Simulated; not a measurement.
Input

```
crystal:
  lattice:
    - [4.323638797, 0.0, 0.0]
    - [-2.1618193985, 3.744381035, 0.0]
    - [0.0, 0.0, 7.1199593286]
  atoms:
    - { symbol: Ga, position: [0.3333333333, 0.6666666667, 0.0004501405] }
    - { symbol: Ga, position: [0.6666666667, 0.3333333333, 0.5004501405] }
    - { symbol: Sb, position: [0.3333333333, 0.6666666667, 0.3745498595] }
    - { symbol: Sb, position: [0.6666666667, 0.3333333333, 0.8745498595] }
kpoints:
  mp_grid: { grid: [12, 12, 4] }
  band_path:
    path:
      - [0.0, 0.0, 0.0]
      - [0.5, 0.0, 0.0]
      - [0.3333333333, 0.3333333333, 0.0]
      - [0.0, 0.0, 0.5]
      - [0.5, 0.0, 0.5]
      - [0.3333333333, 0.3333333333, 0.5]
      - [0.0, 0.0, -0.00415]
    npoints: 1
hamiltonian:
  xc: pbe
scf:
  occupations: { method: fermi_dirac, width: 0.02 }
  n_extra_bands: 5
output:
  forces: true
  stress: true
  eigenvalues: true
  write_density: true
  write_potential: true
  elf: true
  volumetric_format: npy
```

Launched as:

```sh
dft run input.yaml --threads 2 --pin off --max-ram 29491MiB --backend cpu --events-out ev --progress --plain --runs-dir out
```

Below, planes, directions and counts refer to the conventional cell (a = 4.32 Å, b = 4.32 Å, c = 7.12 Å, α = 90.00°, β = 90.00°, γ = 120.00°).

Space group P6₃mc; started from the wurtzite prototype, which need not be the ambient phase.

Computed with an electronic-structure code, DFT, PBE, plane waves, PAW.

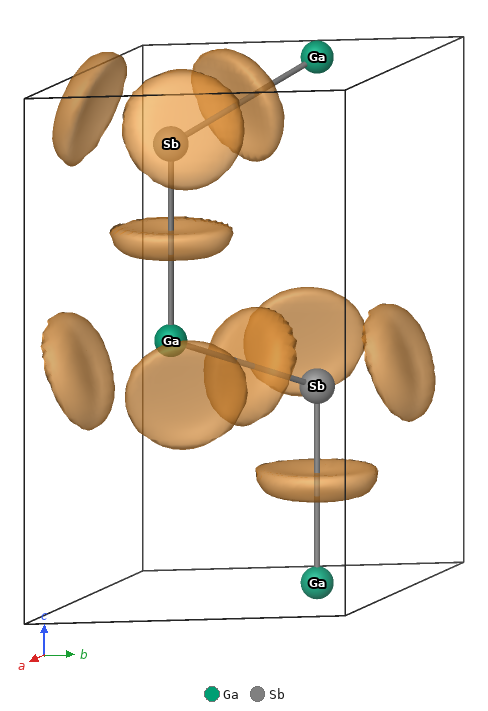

GaSb. Isosurface of the electron localisation function at 0.6 (orange), seen slightly off an axis. Only the valence region is drawn (cores and ρ < 0.01 e/Å³ removed). Sticks mark near contacts.

Core electrons are frozen (PAW), and the valence fields are smoothed inside the atomic spheres.

Identify the bonds, lone pairs and shells in this picture.

Answer. At this value the surface marks out eight regions between bonded Ga–Sb atoms (shared pairs), counted in one cell of 4 atoms. Any copies at cell faces, edges or corners count once.

Values along the shortest contacts:
Ga–Sb (2.65 Å): the ELF peaks at about 0.70 between the atoms.

The PBE single point behind this (4 atoms in its input) took 8.8 s on 2 threads of AMD EPYC 7R13 (Zen 3), with a peak memory of 0.6 GiB. The host was shared with other jobs. The program was a development build.
